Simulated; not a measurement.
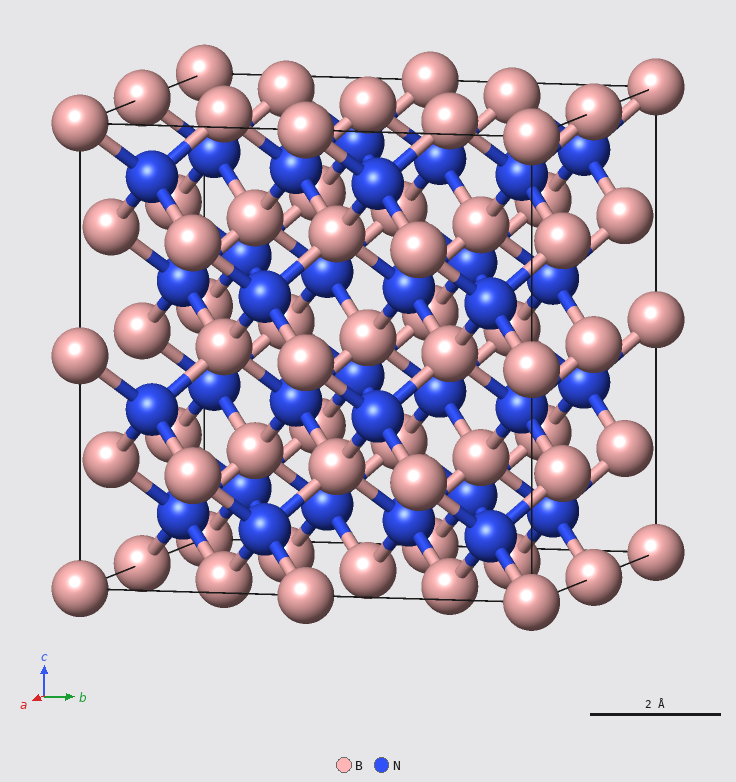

The structure as given in the input (ball-and-stick view of the cell of the calculation, seen slightly off an axis).

**Run report: B32N32, single-point calculation**

- system: B32N32 (F-43m, 64 atoms in the cell)
- method: DFT, HSE06, PAW, plane waves (unnamed code)

The structure was built on a prototype by a generator.

## Log
```
Pseudopotentials: kind: paw
Functional definition: HSE06
  parameter a = 0.25
  parameter omega = 0.11/bohr
  exchange = pbe_x - a*pbe_x_sr(omega) + a*exact_x_sr(omega)
  correlation = pbe_c
Crystal: 64 atoms, lattice volume = 375.054 Å³
Basis set: ecut = 420 eV, 7249 PW (Γ), exchange–correlation on 100×100×100 points (8 copies of the dense FFT grid, shifted against one another)
Bands: 192, of which v1, the nominal top of the filled ones, is band 128 counted from 1 (127 counted from 0)
Symmetry: 768 space group operations
Space group: F-43m (ITA 216), of the structure as read, at distance tolerance 7.2e-5 Å
k-points: 1
Non-local potential: B, projectors of the file, l = 0: 2, l = 1: 2, l = 2: 1
Non-local potential: N, projectors of the file, l = 0: 2, l = 1: 2, l = 2: 1
PAW form: soft (Blöchl's): semilocal exchange-correlation on the pseudo side does not see the compensation charge
PAW frozen core: B, regenerated for the run's functional, and the local potential with it (the file was generated under x = pbe(κ = 0.804, μ = 0.2195149727645171), c = pbe(β = 0.06672455060314922))
PAW frozen core: N, regenerated for the run's functional, and the local potential with it (the file was generated under x = pbe(κ = 0.804, μ = 0.2195149727645171), c = pbe(β = 0.06672455060314922))
PAW one-centre angular grid: B, 110 points (default); XC on 64 Gauss nodes
PAW one-centre angular grid: N, 110 points (default); XC on 64 Gauss nodes
Initial density: superposition of atomic densities (neutral atoms: chi_scale 0, normalization atom), corrected by the library's trained network
Initial wavefunctions: pseudopotential atomic-orbital guess
Functional: x = pbe(κ = 0.804, μ = 0.2195149727645171), c = pbe(β = 0.06672455060314922), warm-up for x = pbe(κ = 0.804, μ = 0.2195149727645171) + 0.25 (exact − pbe) at short range (hse, ω = 0.20786987370883472 Å⁻¹), c = pbe(β = 0.06672455060314922); HSE06 as pw.x's `hse` composes it (authors' and Libxc's form: `xc: wpbeh`)
SCF iter   1: F=—  HF=-17350.067724 eV  |F-HF|=—  |Δ(HF+E_count)|=         —  Δρ=4.49e-3  dr2=6.50e-2  ethr=1.77e-3  ⟨swp⟩=6.0  Hψ=884  notcnv=0
preconditioner: auto → none  [insulator: Δε(μ)=4.477 eV  Ē_g=17.874 eV  σ=0.010 eV  W_gap=1.00  n_scr=92 (ndim 8)  ℏωp=30.7 eV  f_vac=0.000  D(μ)=0.00/eV (n_scr^D=0)]
iter 2 solved again at ethr=1.22e-6 eV; its pass at ethr=2.54e-5 eV (dr2=3.12e-3 eV) is discarded
SCF iter   2: F=—  HF=-17350.057705 eV  |F-HF|=—  |Δ(HF+E_count)|=   1.00e-2  Δρ=1.27e-3  dr2=3.16e-3  ethr=1.22e-6  ⟨swp⟩=3.0  Hψ=922  notcnv=0
SCF iter   3: F=-17350.060114 eV  HF=-17350.059719 eV  |F-HF|=3.95e-4  |Δ(HF+E_count)|=   2.01e-3  Δρ=4.90e-4  dr2=3.29e-4  ethr=1.22e-6  ⟨swp⟩=3.0  Hψ=350  notcnv=0
SCF 1 stopped early in 3 iterations: F = -17350.060114 eV  dr2 = 3.29e-4
  greatest PAW one-centre occupation: 0.786 electrons in one spin orbital (limit 2), on the N atom at site 63 (counted from 0), in its partial waves of l = 0
Initial density: handed on by an earlier stage of this run
Initial wavefunctions: those handed on with the density
Functional: x = pbe(κ = 0.804, μ = 0.2195149727645171) + 0.25 (exact − pbe) at short range (hse, ω = 0.20786987370883472 Å⁻¹), c = pbe(β = 0.06672455060314922); HSE06 as pw.x's `hse` composes it (authors' and Libxc's form: `xc: wpbeh`)
Exchange kernel: α = 0.2500, screened, ω = 0.2079 Å⁻¹, Wigner–Seitz truncation, v(0) = 710.6192 eV·Å³, q-mesh 1×1×1, nearest image of the exchange supercell L = 7.21 Å, pair-density grid 40×40×40, without the augmentation charges, whose exchange is taken in its separable form (sized by the pseudopotential files, 50×50×50 at the most)
Frozen-core exchange: fock
SCF iter   1: F=—  HF=-17356.004420 eV  |F-HF|=—  |Δ(HF+E_count)|=         —  Δρ=9.27e-3  dr2=1.53e-1  ethr=1.29e-6  ⟨swp⟩=7.0  Hψ=986  notcnv=0
preconditioner: auto → none  [insulator: Δε(μ)=5.773 eV  Ē_g=20.313 eV  σ=0.010 eV  W_gap=1.00  n_scr=92 (ndim 8)  ℏωp=30.7 eV  f_vac=0.000  D(μ)=0.00/eV (n_scr^D=0)]
SCF iter   2: F=—  HF=-17355.943133 eV  |F-HF|=—  |Δ(HF+E_count)|=   6.13e-2  Δρ=4.23e-3  dr2=2.66e-2  ethr=1.29e-6  ⟨swp⟩=4.0  Hψ=666  notcnv=0
SCF iter   3: F=—  HF=-17356.000827 eV  |F-HF|=—  |Δ(HF+E_count)|=   5.77e-2  Δρ=1.37e-3  dr2=5.65e-3  ethr=1.29e-6  ⟨swp⟩=4.0  Hψ=634  notcnv=0
SCF iter   4: F=—  HF=-17355.998998 eV  |F-HF|=—  |Δ(HF+E_count)|=   1.83e-3  Δρ=4.26e-4  dr2=6.32e-4  ethr=1.29e-6  ⟨swp⟩=3.0  Hψ=563  notcnv=0
SCF iter   5: F=-17355.998803 eV  HF=-17355.998807 eV  |F-HF|=3.67e-6  |Δ(HF+E_count)|=   1.92e-4  Δρ=7.69e-5  dr2=5.30e-5  ethr=2.02e-7  ⟨swp⟩=3.0  Hψ=387  notcnv=0
SCF 2 stopped early in 5 iterations: F = -17355.998803 eV  dr2 = 5.30e-5
  greatest PAW one-centre occupation: 0.789 electrons in one spin orbital (limit 2), on the N atom at site 63 (counted from 0), in its partial waves of l = 0
hybrid outer 1: dexx = +7.153e-2 eV, tail = 1.52e-4 eV
SCF iter   1: F=—  HF=-17355.998001 eV  |F-HF|=—  |Δ(HF+E_count)|=         —  Δρ=1.08e-4  dr2=3.49e-5  ethr=2.97e-7  ⟨swp⟩=4.0  Hψ=450  notcnv=0
preconditioner: auto → none  [insulator: Δε(μ)=5.808 eV  Ē_g=20.314 eV  σ=0.010 eV  W_gap=1.00  n_scr=92 (ndim 8)  ℏωp=30.7 eV  f_vac=0.000  D(μ)=0.00/eV (n_scr^D=0)]
SCF iter   2: F=—  HF=-17355.997988 eV  |F-HF|=—  |Δ(HF+E_count)|=   1.30e-5  Δρ=1.23e-5  dr2=8.17e-7  ethr=1.34e-8  ⟨swp⟩=3.0  Hψ=425  notcnv=0
SCF iter   3: F=—  HF=-17355.997994 eV  |F-HF|=—  |Δ(HF+E_count)|=   6.52e-6  Δρ=1.64e-5  dr2=7.73e-7  ethr=8.95e-11  ⟨swp⟩=4.0  Hψ=626  notcnv=0
SCF iter   4: F=-17355.997994 eV  HF=-17355.997994 eV  |F-HF|=2.93e-9  |Δ(HF+E_count)|=   2.86e-7  Δρ=1.37e-6  dr2=1.03e-8  ethr=8.95e-11  ⟨swp⟩=4.0  Hψ=467  notcnv=0
SCF 3 converged in 4 iterations: F = -17355.997994 eV  dr2 = 1.03e-8
  Residual-converged pass: ⟨swp⟩=2.0  Hψ=320  notcnv=0  max |occ|·‖R‖ = 4.5e-6 eV (tolerance 6.7e-6 eV)  dr2=1.06e-8  dr2_onsite=2.59e-10  max |Δocc| = 0.0e0
```

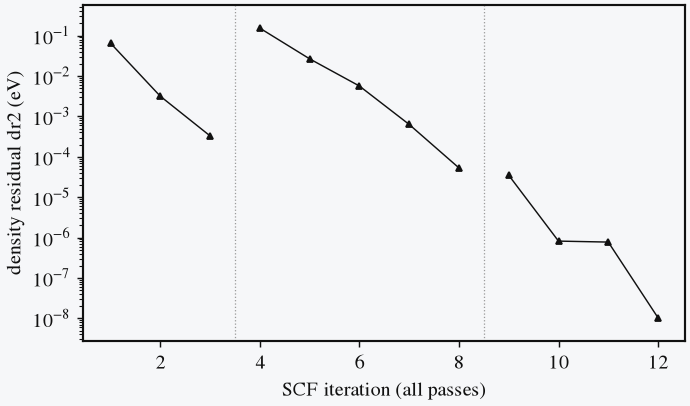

Convergence of the self-consistent field: density residual dr2 against the SCF iteration. The run starts with a semilocal functional; after that each stretch between dotted lines is one SCF of the hybrid functional between two exact rebuilds of the exchange operator by the outer loop. Early passes are stopped at a loose threshold. The passes take 3, 5 and 4 iterations.

```
hybrid outer 2: dexx = +7.072e-6 eV, tail = 2.54e-8 eV, Δε = 1.39e-3 eV (about 1.97e-5 eV left of the loop's levels)
NSCF: frozen V_eff on 1 k-points
hybrid SCF converged: 2 outer / 9 inner (+3 warm-up), last move |dexx| = 7.07e-6 eV, tail = 2.54e-8 eV
Stability not checked: this state was not tested for a lower state beside it, because the functional holds exact exchange (a hybrid, or Hartree-Fock), whose exchange loop this test does not read (fock_operator; see scf.lower_state_search)
Free energy (F): -17355.997994 eV
Harris-Foulkes:  -17355.997994 eV  (|F-HF|=2.93e-9)
Internal energy: -17355.997994 eV  (E = F + TS)
E sigma→0 (E₀):  -17355.997994 eV
Fermi energy:    13.354666 eV
--- Per-component energies (eV) ---
  E_band       = 470.965029
  E_kinetic    = 5965.333007
  E_local      = -5563.797231  (includes V_loc(G=0)·N_el)
  E_nonlocal   = 1776.199557
  E_hartree    = 1571.620920
  E_xc         = -2424.218440
  E_vxc        = -2985.405281  (∫ρ·V_xc dr)
  E_exx        = -627.697583  (= α·E_x^exact, valence–valence)
  E_paw        = -6554.747150  (= ΣΔE_a)
  E_vpaw       = -609.220625  (= ΣTr[D̂ρ^β])
  E_aug_tail   = 0.003314  (compensation charges beyond the density's cutoff)
  E_ewald      = -11497.583895
  E_core_change = -1.110502  (= ΣΔE_core)
  E_smearing   = -0.000000  (= −TS)
  E_closure    = 0.000007  (closes the sum)
  Σ components = -17355.997994   (vs F -17355.997994, Δ=0.00e0)
--- Forces (eV/Å), atoms counted from 1 ---
  atom   1  B      0.00000000     0.00000000    -0.00000000
  atom   2  B      0.00000000     0.00000000    -0.00000000
  atom   3  B      0.00000000    -0.00000000     0.00000000
  atom   4  B      0.00000000    -0.00000000     0.00000000
  atom   5  B      0.00000000     0.00000000    -0.00000000
  atom   6  B     -0.00000000    -0.00000000    -0.00000000
  atom   7  B     -0.00000000    -0.00000000    -0.00000000
  atom   8  B     -0.00000000    -0.00000000    -0.00000000
  atom   9  B      0.00000000     0.00000000     0.00000000
  atom  10  B      0.00000000     0.00000000    -0.00000000
  atom  11  B      0.00000000    -0.00000000     0.00000000
  atom  12  B      0.00000000     0.00000000     0.00000000
  atom  13  B      0.00000000    -0.00000000    -0.00000000
  atom  14  B      0.00000000    -0.00000000    -0.00000000
  atom  15  B      0.00000000    -0.00000000     0.00000000
  atom  16  B      0.00000000     0.00000000     0.00000000
  atom  17  B      0.00000000     0.00000000     0.00000000
  atom  18  B      0.00000000     0.00000000     0.00000000
  atom  19  B      0.00000000    -0.00000000     0.00000000
  atom  20  B      0.00000000     0.00000000     0.00000000
  atom  21  B      0.00000000     0.00000000    -0.00000000
  atom  22  B      0.00000000     0.00000000    -0.00000000
  atom  23  B      0.00000000    -0.00000000    -0.00000000
  atom  24  B      0.00000000    -0.00000000    -0.00000000
  atom  25  B     -0.00000000     0.00000000    -0.00000000
  atom  26  B     -0.00000000     0.00000000    -0.00000000
  atom  27  B      0.00000000     0.00000000     0.00000000
  atom  28  B      0.00000000     0.00000000     0.00000000
  atom  29  B      0.00000000    -0.00000000    -0.00000000
  atom  30  B     -0.00000000    -0.00000000    -0.00000000
  atom  31  B      0.00000000     0.00000000    -0.00000000
  atom  32  B      0.00000000     0.00000000     0.00000000
  atom  33  N      0.00000000    -0.00000000     0.00000000
  atom  34  N      0.00000000    -0.00000000     0.00000000
  atom  35  N      0.00000000    -0.00000000    -0.00000000
  atom  36  N      0.00000000    -0.00000000    -0.00000000
  atom  37  N     -0.00000000     0.00000000    -0.00000000
  atom  38  N     -0.00000000    -0.00000000     0.00000000
  atom  39  N     -0.00000000    -0.00000000    -0.00000000
  atom  40  N     -0.00000000    -0.00000000    -0.00000000
  atom  41  N      0.00000000    -0.00000000     0.00000000
  atom  42  N     -0.00000000    -0.00000000    -0.00000000
  atom  43  N     -0.00000000    -0.00000000     0.00000000
  atom  44  N     -0.00000000    -0.00000000     0.00000000
  atom  45  N     -0.00000000    -0.00000000     0.00000000
  atom  46  N     -0.00000000    -0.00000000    -0.00000000
  atom  47  N     -0.00000000    -0.00000000     0.00000000
  atom  48  N     -0.00000000    -0.00000000    -0.00000000
  atom  49  N      0.00000000     0.00000000     0.00000000
  atom  50  N     -0.00000000    -0.00000000     0.00000000
  atom  51  N      0.00000000    -0.00000000     0.00000000
  atom  52  N     -0.00000000    -0.00000000     0.00000000
  atom  53  N     -0.00000000    -0.00000000     0.00000000
  atom  54  N     -0.00000000     0.00000000     0.00000000
  atom  55  N     -0.00000000    -0.00000000    -0.00000000
  atom  56  N     -0.00000000    -0.00000000    -0.00000000
  atom  57  N      0.00000000     0.00000000     0.00000000
  atom  58  N      0.00000000     0.00000000     0.00000000
  atom  59  N      0.00000000     0.00000000     0.00000000
  atom  60  N     -0.00000000    -0.00000000     0.00000000
  atom  61  N     -0.00000000    -0.00000000    -0.00000000
  atom  62  N     -0.00000000    -0.00000000    -0.00000000
  atom  63  N     -0.00000000    -0.00000000     0.00000000
  atom  64  N     -0.00000000    -0.00000000    -0.00000000
  max |Σ_I F_I| component: 1.20e-23 eV/Å
--- Band table (eV) ---
  k-point 0: bands = ["-11.7221", "-9.5925", "-9.5925", "-9.5925", "-9.5925", "-9.5925", "-9.5925", "-7.7554", "-7.7554", "-7.7554", "-7.7554", "-7.7554", "-7.7554", "-7.7554", "-7.7554", "-7.7554", "-7.7554", "-7.7554", "-7.7554", "-7.1575", "-7.1575", "-7.1575", "-7.1575", "-5.6588", "-5.6588", "-5.6588", "-5.3335", "-5.3335", "-5.3335", "-5.3335", "-5.3335", "-5.3335", "-1.2415", "-1.2415", "-1.2415", "-1.2415", "0.6499", "0.6499", "0.6499", "2.0944",
      "2.0944", "2.0944", "2.0944", "2.0944", "2.0944", "2.1774", "2.1774", "2.1774", "2.1774", "2.1774", "2.1774", "2.1774", "2.1774", "2.1774", "2.1774", "2.1774", "2.1774", "2.8690", "2.8690", "2.8690", "2.8690", "2.8690", "2.8690", "3.4372", "3.4372", "3.4372", "3.4372", "3.4372", "3.4372", "4.3564", "4.3564", "4.3564", "4.3564", "4.3564", "4.3564", "4.3564", "4.3564", "4.3564", "4.3564", "4.3564",
      "4.3564", "5.1006", "5.1006", "5.1006", "5.1006", "5.1006", "5.1006", "6.0858", "6.0858", "6.0858", "6.0858", "6.0858", "6.0858", "7.1896", "7.1896", "7.1896", "7.1896", "7.1896", "7.1896", "7.1896", "7.1896", "7.1896", "7.1896", "7.1896", "7.1896", "8.1816", "8.1816", "8.1816", "8.1816", "8.1816", "8.1816", "8.1816", "8.1816", "8.1816", "8.1816", "8.1816", "8.1816", "8.3389", "8.3389", "8.3389",
      "8.3389", "8.3389", "8.3389", "8.3389", "8.3389", "10.4513", "10.4513", "10.4513", "16.2580", "16.2580", "16.2580", "18.8206", "18.8206", "18.8206", "18.8206", "18.8206", "18.8206", "21.0672", "21.0672", "21.0672", "21.2487", "21.2487", "21.2487", "21.7256", "21.7256", "21.7256", "21.7256", "21.7256", "21.7256", "21.8987", "21.8987", "21.8987", "21.8987", "21.8987", "21.8987", "21.8987", "21.8987", "21.8987", "21.8987", "21.8987",
      "21.8987", "22.4154", "22.4154", "22.4154", "22.4154", "22.7148", "23.0261", "23.0261", "23.0261", "23.0261", "23.0261", "23.0261", "23.0261", "23.0261", "23.8224", "23.8224", "23.8224", "23.8224", "23.8224", "23.8224", "24.7077", "24.7077", "24.7077", "24.7077", "24.7077", "24.7077", "24.7077", "24.7077", "24.7077", "24.7077", "24.7077", "24.7077"]
--- Löwdin populations: 64 sites ---
  site symbol       q [e]
     0      B      2.6586
     1      B      2.6586
     2      B      2.6586
     3      B      2.6586
     4      B      2.6586
     5      B      2.6586
     6      B      2.6586
     7      B      2.6586
     8      B      2.6586
     9      B      2.6586
    10      B      2.6586
    11      B      2.6586
    12      B      2.6586
    13      B      2.6586
    14      B      2.6586
    15      B      2.6586
    16      B      2.6586
    17      B      2.6586
    18      B      2.6586
    19      B      2.6586
    20      B      2.6586
    21      B      2.6586
    22      B      2.6586
    23      B      2.6586
    24      B      2.6586
    25      B      2.6586
    26      B      2.6586
    27      B      2.6586
    28      B      2.6586
    29      B      2.6586
    30      B      2.6586
    31      B      2.6586
    32      N      5.3119
    33      N      5.3119
    34      N      5.3119
    35      N      5.3119
    36      N      5.3119
    37      N      5.3119
    38      N      5.3119
    39      N      5.3119
    40      N      5.3119
    41      N      5.3119
    42      N      5.3119
    43      N      5.3119
    44      N      5.3119
    45      N      5.3119
    46      N      5.3119
    47      N      5.3119
    48      N      5.3119
    49      N      5.3119
    50      N      5.3119
    51      N      5.3119
    52      N      5.3119
    53      N      5.3119
    54      N      5.3119
    55      N      5.3119
    56      N      5.3119
    57      N      5.3119
    58      N      5.3119
    59      N      5.3119
    60      N      5.3119
    61      N      5.3119
    62      N      5.3119
    63      N      5.3119
  spilling = 0.003688 (of n_electrons = 256.000000)
```

This output came from the following input.

## Input file
```yaml
crystal:
  lattice:
    - [7.211591, 0.000000, 0.000000]
    - [0.000000, 7.211591, 0.000000]
    - [0.000000, 0.000000, 7.211591]
  atoms:
    - { symbol: B, position: [0.000000, 0.000000, 0.000000] }
    - { symbol: B, position: [0.000000, 0.000000, 0.500000] }
    - { symbol: B, position: [0.000000, 0.500000, 0.000000] }
    - { symbol: B, position: [0.000000, 0.500000, 0.500000] }
    - { symbol: B, position: [0.500000, 0.000000, 0.000000] }
    - { symbol: B, position: [0.500000, 0.000000, 0.500000] }
    - { symbol: B, position: [0.500000, 0.500000, 0.000000] }
    - { symbol: B, position: [0.500000, 0.500000, 0.500000] }
    - { symbol: B, position: [0.250000, 0.250000, 0.000000] }
    - { symbol: B, position: [0.250000, 0.250000, 0.500000] }
    - { symbol: B, position: [0.250000, 0.750000, 0.000000] }
    - { symbol: B, position: [0.250000, 0.750000, 0.500000] }
    - { symbol: B, position: [0.750000, 0.250000, 0.000000] }
    - { symbol: B, position: [0.750000, 0.250000, 0.500000] }
    - { symbol: B, position: [0.750000, 0.750000, 0.000000] }
    - { symbol: B, position: [0.750000, 0.750000, 0.500000] }
    - { symbol: B, position: [0.250000, 0.000000, 0.250000] }
    - { symbol: B, position: [0.250000, 0.000000, 0.750000] }
    - { symbol: B, position: [0.250000, 0.500000, 0.250000] }
    - { symbol: B, position: [0.250000, 0.500000, 0.750000] }
    - { symbol: B, position: [0.750000, 0.000000, 0.250000] }
    - { symbol: B, position: [0.750000, 0.000000, 0.750000] }
    - { symbol: B, position: [0.750000, 0.500000, 0.250000] }
    - { symbol: B, position: [0.750000, 0.500000, 0.750000] }
    - { symbol: B, position: [0.000000, 0.250000, 0.250000] }
    - { symbol: B, position: [0.000000, 0.250000, 0.750000] }
    - { symbol: B, position: [0.000000, 0.750000, 0.250000] }
    - { symbol: B, position: [0.000000, 0.750000, 0.750000] }
    - { symbol: B, position: [0.500000, 0.250000, 0.250000] }
    - { symbol: B, position: [0.500000, 0.250000, 0.750000] }
    - { symbol: B, position: [0.500000, 0.750000, 0.250000] }
    - { symbol: B, position: [0.500000, 0.750000, 0.750000] }
    - { symbol: N, position: [0.125000, 0.125000, 0.125000] }
    - { symbol: N, position: [0.125000, 0.125000, 0.625000] }
    - { symbol: N, position: [0.125000, 0.625000, 0.125000] }
    - { symbol: N, position: [0.125000, 0.625000, 0.625000] }
    - { symbol: N, position: [0.625000, 0.125000, 0.125000] }
    - { symbol: N, position: [0.625000, 0.125000, 0.625000] }
    - { symbol: N, position: [0.625000, 0.625000, 0.125000] }
    - { symbol: N, position: [0.625000, 0.625000, 0.625000] }
    - { symbol: N, position: [0.375000, 0.375000, 0.125000] }
    - { symbol: N, position: [0.375000, 0.375000, 0.625000] }
    - { symbol: N, position: [0.375000, 0.875000, 0.125000] }
    - { symbol: N, position: [0.375000, 0.875000, 0.625000] }
    - { symbol: N, position: [0.875000, 0.375000, 0.125000] }
    - { symbol: N, position: [0.875000, 0.375000, 0.625000] }
    - { symbol: N, position: [0.875000, 0.875000, 0.125000] }
    - { symbol: N, position: [0.875000, 0.875000, 0.625000] }
    - { symbol: N, position: [0.375000, 0.125000, 0.375000] }
    - { symbol: N, position: [0.375000, 0.125000, 0.875000] }
    - { symbol: N, position: [0.375000, 0.625000, 0.375000] }
    - { symbol: N, position: [0.375000, 0.625000, 0.875000] }
    - { symbol: N, position: [0.875000, 0.125000, 0.375000] }
    - { symbol: N, position: [0.875000, 0.125000, 0.875000] }
    - { symbol: N, position: [0.875000, 0.625000, 0.375000] }
    - { symbol: N, position: [0.875000, 0.625000, 0.875000] }
    - { symbol: N, position: [0.125000, 0.375000, 0.375000] }
    - { symbol: N, position: [0.125000, 0.375000, 0.875000] }
    - { symbol: N, position: [0.125000, 0.875000, 0.375000] }
    - { symbol: N, position: [0.125000, 0.875000, 0.875000] }
    - { symbol: N, position: [0.625000, 0.375000, 0.375000] }
    - { symbol: N, position: [0.625000, 0.375000, 0.875000] }
    - { symbol: N, position: [0.625000, 0.875000, 0.375000] }
    - { symbol: N, position: [0.625000, 0.875000, 0.875000] }
kpoints:
  mp_grid: { grid: [1, 1, 1] }
hamiltonian:
  xc: hse06
scf:
  occupations: { method: fermi_dirac, width: 0.01 }
output:
  forces: true
  eigenvalues: true
  populations: true
  eigenstates: { kpoints: [[0, 0, 0]], e_range: [-6.0, 6.0], localisation: true }
```

## Key numbers

- outcome: converged
- space group (tolerance 0.01 Å): F-43m (216)
- electrons treated: 256
- free energy: −17355.9980 eV
- Fermi energy: 13.355 eV
- largest force (length of the vector): under 0.001 eV/Å
- hardware: 8 CPU threads, shared host
- wall time: 6.7 s (CPU time 17 s)
- peak memory: 2.4 GiB

## Notes

The k-point mesh may be coarse for a cell of this size, so the results may not be converged.
